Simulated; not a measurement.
**What a change does: single-point calculation on Si₂C**

System: Si₂C (Cmcm, 6 atoms in the cell).
Method of run 1: DFT PBE, scalar-relativistic, plane waves, PAW, spin-polarised.

The structure was made by a generator, so it may or may not be a known phase. Text and figures count atoms from 1; the logs count them from 0 in places.

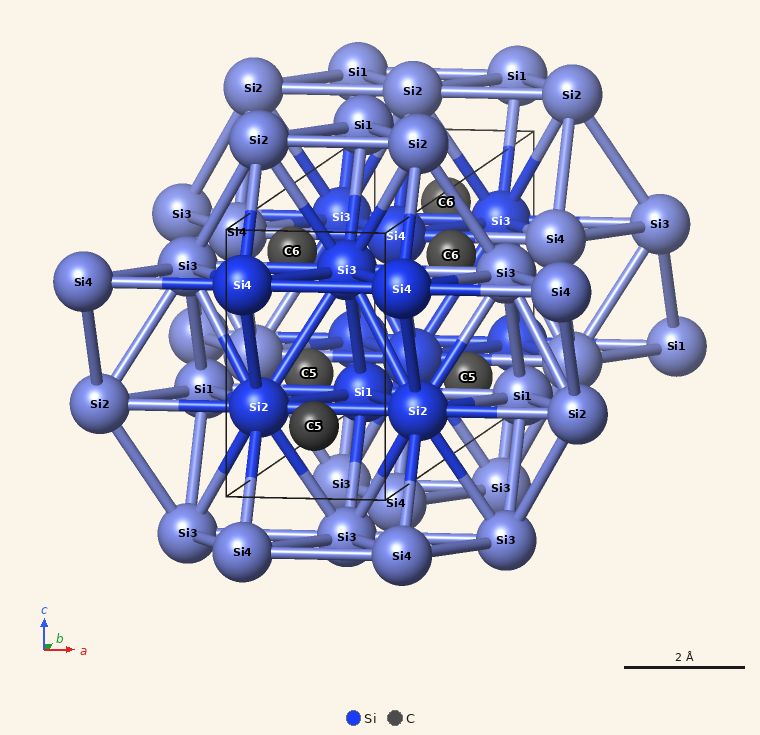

The structure as given in the input (ball-and-stick view of the cell 2 times as large as that of the calculation, set on its symmetry axes, seen slightly off an axis; neighbours outside the cell are drawn fainter; atoms are numbered from 1 in the order of the input). An atom can appear more than once, as a periodic image.

## The input, run 1
```yaml
crystal:
  lattice:
    - [1.35701669, -7.05126558, 0.0]
    - [1.35701669, 7.05126558, 0.0]
    - [0.0, 0.0, 4.51537304]
  atoms:
    - { symbol: Si, position: [0.11111111, 0.88888889, 0.25] }
    - { symbol: Si, position: [0.77777778, 0.22222222, 0.25] }
    - { symbol: Si, position: [0.22222222, 0.77777778, 0.75] }
    - { symbol: Si, position: [0.88888889, 0.11111111, 0.75] }
    - { symbol: C, position: [0.44444444, 0.55555556, 0.25], spin: 1.0 }
    - { symbol: C, position: [0.55555556, 0.44444444, 0.75], spin: 1.0 }
basis:
  ecutwfc: 420
kpoints:
  mp_grid: { grid: [6, 6, 4] }
hamiltonian:
  xc: pbe
scf:
  occupations: { method: gaussian, width: 0.1 }
  lower_state_search: "off"
output:
  forces: true
  stress: true
  eigenvalues: true
  populations: true
magnetization:
  spin_polarized: true
```

Command:
```bash
dft run input.yaml --threads 1 --pin off --max-ram 2560MiB --backend cpu --events-out ev --progress --plain --runs-dir out
```

Hardware: 1 thread of Intel Xeon @ 2.50GHz (Skylake/Cascade Lake), 189 GiB of memory available, shared host.

## Output, shortened to warnings, some set-up lines, iterations and results (run 1)
```
WARN: the starting moments were not kept: the SCF closed with an absolute magnetisation of 8.8e-6 μB, where they sum to 2 μB in size (2 sites). That is at most 0.1 of that sum. Measured as dr2_m measures the in/out step, that magnetisation stands 8.8e-12 eV from none, at or under the dr2_threshold of 1.0e-7 eV: it is no larger than a step whose dr2_m would equal this threshold. The system may …
Basis set: ecut = 420 eV, 1689 PW (Γ), FFT grids on a1+a2, a2, a3, exchange–correlation on 40×96×64 points (8 copies of the dense FFT grid, shifted against one another)
Symmetry: 8 space group operations
k-points: 39 of 144
Initial density: superposition of atomic densities (chi_scale 0.1, normalization cell, long waves kept (reshape's long-wave potential 0.36 eV rms))
[...]
SCF iter   1: F=—  HF=-3033.921865 eV  |F-HF|=—  |Δ(HF+E_count)|=         —  Δρ=2.94e-2 (↑2.94e-2 ↓1.51e-2)  dr2=5.80e0  dr2_m=1.84e-1  M=0.904 μB ∫|m|=0.950 μB  β_m=0.30  …
SCF iter   2: F=—  HF=-3033.588585 eV  |F-HF|=—  |Δ(HF+E_count)|=   3.33e-1  Δρ=1.93e-2 (↑1.93e-2 ↓1.36e-2)  dr2=2.07e0  dr2_m=1.26e-1  M=0.724 μB ∫|m|=0.808 μB  β_m=0.30  …
SCF iter   3: F=—  HF=-3033.392925 eV  |F-HF|=—  |Δ(HF+E_count)|=   1.96e-1  Δρ=1.34e-2 (↑9.34e-3 ↓1.34e-2)  dr2=1.68e-1  dr2_m=8.35e-2  M=0.609 μB ∫|m|=0.705 μB  β_m=0.30  …
SCF iter   4: F=—  HF=-3033.395603 eV  |F-HF|=—  |Δ(HF+E_count)|=   2.68e-3  Δρ=9.75e-3 (↑9.75e-3 ↓8.35e-3)  dr2=1.10e-2  dr2_m=6.36e-2  M=0.526 μB ∫|m|=0.594 μB  β_m=0.30  …
SCF iter   5: F=—  HF=-3033.426230 eV  |F-HF|=—  |Δ(HF+E_count)|=   3.06e-2  Δρ=7.66e-3 (↑7.66e-3 ↓7.39e-3)  dr2=3.91e-3  dr2_m=4.41e-2  M=0.463 μB ∫|m|=0.522 μB  β_m=0.30  …
[... 8 lines ...]
SCF iter  14: F=—  HF=-3033.501332 eV  |F-HF|=—  |Δ(HF+E_count)|=   1.30e-5  Δρ=2.20e-5 (↑2.20e-5 ↓1.74e-5)  dr2=2.13e-7  dr2_m=2.93e-7  M=0.003 μB ∫|m|=0.003 μB  β_m=0.98  …
SCF iter  15: F=-3033.501333 eV  HF=-3033.501333 eV  |F-HF|=1.01e-8  |Δ(HF+E_count)|=   9.69e-7  Δρ=7.64e-6 (↑7.64e-6 ↓5.37e-6)  dr2=3.86e-8  dr2_m=2.62e-8  M=0.001 μB …
SCF iter  16: F=-3033.501333 eV  HF=-3033.501333 eV  |F-HF|=2.58e-9  |Δ(HF+E_count)|=   7.98e-8  Δρ=1.58e-6 (↑1.58e-6 ↓1.53e-6)  dr2=5.05e-9  dr2_m=1.36e-9  M=0.000 μB …
SCF iter  17: F=-3033.501333 eV  HF=-3033.501333 eV  |F-HF|=6.37e-12  |Δ(HF+E_count)|=   3.53e-9  Δρ=1.15e-7 (↑1.15e-7 ↓1.08e-7)  dr2=3.06e-11  dr2_m=7.32e-12  M=0.000 μB …
SCF 1 converged in 17 iterations: F = -3033.501333 eV  dr2 = 3.06e-11
SCF converged after 17 iterations
Magnetization: 0.0000 μB (12.0000 up, 12.0000 down)
Absolute magnetization: 0.0000 μB (∫|ρ↑−ρ↓|, with the PAW one-centre terms)
Spin contamination: 0.0000 ħ² per cell (⟨S²⟩ above its minimum at these occupations)
Per-site moments (μB) at R_I (Å): [(1.0240004103540653e-6, 1.11953876925), (4.724803548401105e-8, 1.1195387378790742), (4.724803545295094e-8, 1.1195387378790742), (1.0240004103596075e-6, 1.11953876925), (2.0884678056610313e-6, 1.1195387378790742), (2.0884678056960917e-6, 1.1195387378790742)]
Free energy (F): -3033.501333 eV
Harris-Foulkes:  -3033.501333 eV  (|F-HF|=6.37e-12)
Internal energy: -3033.481587 eV  (E = F + TS)
E sigma→0 (E₀):  -3033.491460 eV
Entropy (-TS):   -0.019746 eV (-3.291 meV/atom)
Fermi energy:    8.020181 eV
--- Per-component energies (eV) ---
  E_band       = 63.611091
  E_kinetic    = 301.036595
  E_local      = -156.257454  (includes V_loc(G=0)·N_el)
  E_nonlocal   = 156.764466
  E_hartree    = 35.748659
  E_xc         = -308.412570
  E_vxc        = -294.655229  (∫ρ·V_xc dr)
  E_paw        = -2241.904084  (= ΣΔE_a)
  E_vpaw       = -14.774623  (= ΣTr[D̂ρ^β])
  E_aug_tail   = 0.000033  (compensation charges beyond the density's cutoff)
  E_ewald      = -820.457232
  E_smearing   = -0.019746  (= −TS)
  E_closure    = 0.000000  (closes the sum)
  Σ components = -3033.501333   (vs F -3033.501333, Δ=0.00e0)
--- Forces (eV/Å), atoms counted from 1 ---
  atom   1  Si     0.00000000     1.34675735     0.00000000
  atom   2  Si     0.00000000    -0.73197684     0.00000000
  atom   3  Si     0.00000000     0.73197684     0.00000000
  atom   4  Si     0.00000000    -1.34675735     0.00000000
  atom   5  C      0.00000000     0.23239562     0.00000000
  atom   6  C      0.00000000    -0.23239562     0.00000000
  max |Σ_I F_I| component: 2.50e-16 eV/Å
--- Stress (GPa, compression-positive) ---
      -16.166389       0.000000       0.000000
        0.000000     -18.288733       0.000000
        0.000000       0.000000     -10.365317
  P = ⅓ Tr σ = -14.9401 GPa (-149.401 kbar)
--- Löwdin populations: 6 sites ---
  site symbol       q [e]    m [muB]
     0     Si      3.6384     0.0000
     1     Si      3.8010     0.0000
     2     Si      3.8010     0.0000
     3     Si      3.6384     0.0000
     4      C      4.3740     0.0000
     5      C      4.3740     0.0000
  spilling = 0.015546 (of n_electrons = 24.000000)
```

For run 2 the input was changed thus:
```diff
-    - { symbol: C, position: [0.44444444, 0.55555556, 0.25], spin: 1.0 }
-    - { symbol: C, position: [0.55555556, 0.44444444, 0.75], spin: 1.0 }
+    - { symbol: C, position: [0.44444444, 0.55555556, 0.25] }
+    - { symbol: C, position: [0.55555556, 0.44444444, 0.75] }
-  populations: true
-magnetization:
-  spin_polarized: true
```

Predict how the results change.

The energy is the same within 0.01 meV per atom. The SCF takes 6 iterations against 17. On the same kind of shared host run 2 took about 0.19 times as long. The two runs start from different initial densities, which also moves the count.

## Output, shortened to warnings, some set-up lines, iterations and results (run 2)
```
Basis set: ecut = 420 eV, 1689 PW (Γ), FFT grids on a1+a2, a2, a3, exchange–correlation on 40×96×64 points (8 copies of the dense FFT grid, shifted against one another)
Symmetry: 8 space group operations
k-points: 39 of 144
Initial density: superposition of atomic densities (neutral atoms: chi_scale 0, normalization atom), corrected by the library's trained network
[...]
SCF iter   1: F=—  HF=-3033.499900 eV  |F-HF|=—  |Δ(HF+E_count)|=         —  Δρ=2.40e-3  dr2=5.09e-3  ethr=1.77e-3  ⟨swp⟩=5.8  Hψ=3914  notcnv=0
SCF iter   2: F=—  HF=-3033.500906 eV  |F-HF|=—  |Δ(HF+E_count)|=   1.01e-3  Δρ=1.43e-3  dr2=1.12e-3  ethr=2.12e-5  ⟨swp⟩=1.9  Hψ=1246  notcnv=0
SCF iter   3: F=—  HF=-3033.501333 eV  |F-HF|=—  |Δ(HF+E_count)|=   4.27e-4  Δρ=2.92e-4  dr2=1.19e-4  ethr=4.68e-6  ⟨swp⟩=1.9  Hψ=1003  notcnv=0
SCF iter   4: F=—  HF=-3033.501337 eV  |F-HF|=—  |Δ(HF+E_count)|=   4.60e-6  Δρ=6.26e-5  dr2=1.60e-5  ethr=4.97e-7  ⟨swp⟩=1.0  Hψ=657  notcnv=0
SCF iter   5: F=—  HF=-3033.501333 eV  |F-HF|=—  |Δ(HF+E_count)|=   4.37e-6  Δρ=1.15e-5  dr2=6.51e-7  ethr=6.66e-8  ⟨swp⟩=1.1  Hψ=677  notcnv=0
SCF iter   6: F=-3033.501333 eV  HF=-3033.501333 eV  |F-HF|=6.47e-9  |Δ(HF+E_count)|=   5.77e-8  Δρ=2.04e-6  dr2=1.05e-8  ethr=4.17e-10  ⟨swp⟩=6.2  Hψ=3067  notcnv=0
SCF 1 converged in 6 iterations: F = -3033.501333 eV  dr2 = 1.05e-8
SCF converged after 6 iterations
Free energy (F): -3033.501333 eV
Harris-Foulkes:  -3033.501333 eV  (|F-HF|=6.47e-9)
Internal energy: -3033.481587 eV  (E = F + TS)
E sigma→0 (E₀):  -3033.491460 eV
Entropy (-TS):   -0.019746 eV (-3.291 meV/atom)
Fermi energy:    8.020183 eV
--- Per-component energies (eV) ---
  E_band       = 63.611210
  E_kinetic    = 301.036721
  E_local      = -156.257802  (includes V_loc(G=0)·N_el)
  E_nonlocal   = 156.764412
  E_hartree    = 35.748948
  E_xc         = -308.412573
  E_vxc        = -294.655236  (∫ρ·V_xc dr)
  E_paw        = -2241.904093  (= ΣΔE_a)
  E_vpaw       = -14.774642  (= ΣTr[D̂ρ^β])
  E_aug_tail   = 0.000033  (compensation charges beyond the density's cutoff)
  E_ewald      = -820.457232
  E_smearing   = -0.019746  (= −TS)
  E_closure    = -0.000000  (closes the sum)
  Σ components = -3033.501333   (vs F -3033.501333, Δ=0.00e0)
--- Forces (eV/Å), atoms counted from 1 ---
  atom   1  Si     0.00000000     1.34678341     0.00000000
  atom   2  Si     0.00000000    -0.73198218     0.00000000
  atom   3  Si     0.00000000     0.73198218     0.00000000
  atom   4  Si     0.00000000    -1.34678341     0.00000000
  atom   5  C      0.00000000     0.23240406     0.00000000
  atom   6  C      0.00000000    -0.23240406     0.00000000
  max |Σ_I F_I| component: 0.00e0 eV/Å
--- Stress (GPa, compression-positive) ---
      -16.166262       0.000000       0.000000
        0.000000     -18.288781       0.000000
        0.000000       0.000000     -10.365180
  P = ⅓ Tr σ = -14.9401 GPa (-149.401 kbar)
```

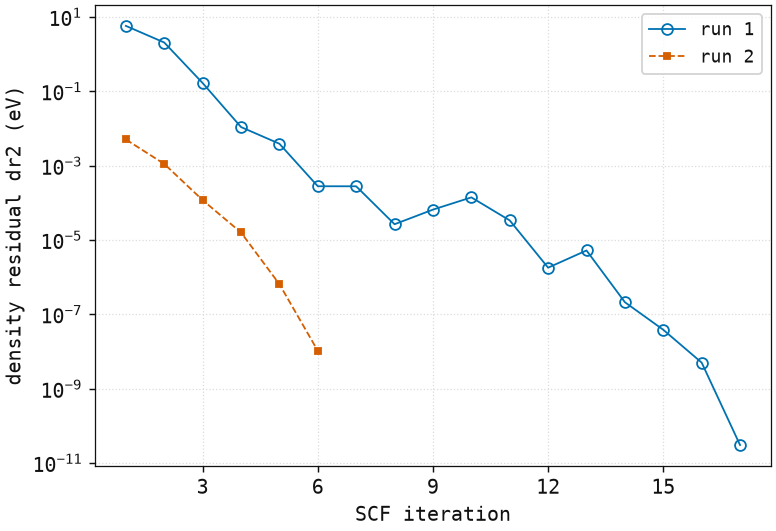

Convergence of the two runs: density residual dr2 against the SCF iteration. Run 1 takes 17 iterations in all, and run 2 takes 6.

## The two runs side by side

| quantity | run 1 | run 2 |
| --- | --- | --- |
| outcome | converged | converged |
| free energy per atom (eV) | −505.5836 | −505.5836 |
| energy per atom, smearing taken to zero (eV) | −505.5819 | −505.5819 |
| gap on the mesh (eV) | 0.00 | 0.00 |
| net moment of the cell (μB) | 0.00 | – |
| absolute moment of the cell (μB) | 0.00 | – |
| pressure (GPa) | −14.94 | −14.94 |
| largest force (eV/Å) | 1.347 | 1.347 |
| SCF iterations | 17 | 6 |
| irreducible k-points | 39 | 39 |
| plane waves at Γ | 1689 | 1689 |
| wall time (shared host) | 34 s | 6.3 s |

For both runs: The cell is under a tension of 14.9 GPa at this level, so it is not at its volume of zero pressure. For run 1: Warnings: starting moments were lost or changed.
